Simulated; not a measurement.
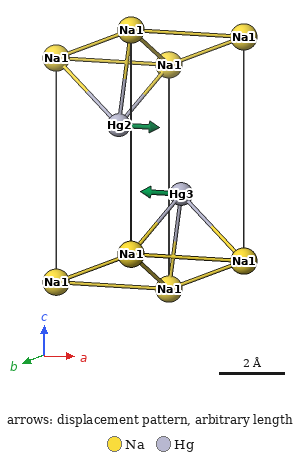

One vibrational mode of a crystal of NaHg2 (a generated structure) at the zone centre. The green arrows give the relative displacements of the atoms. Style: ball-and-stick. Shown: the cell of the calculation, from a free direction.

These are results of an electronic-structure code, DFT PBE, scalar-relativistic, plane waves, PAW, not measurements. Set-up: plane-wave cutoff 420 eV; k-point mesh 18 × 18 × 6; occupations fermi dirac; smearing width 0.15 eV; no spin polarisation.

The frequencies depend somewhat on the k-mesh and the smearing.

**Describe the mode and give its frequency.**

This is the E_g mode (doubly degenerate; one member of the set is drawn) at 3.0 meV, the lowest optical level, Raman-active by symmetry. The Na atoms stay at rest; atoms of one kind move against one another, with no net shift of their sublattice.

The PBE phonon run behind this took 28 min (wall time) on one thread of Arm Neoverse V2, with a peak memory of 2.2 GiB. The host was shared, and the program was a development build.
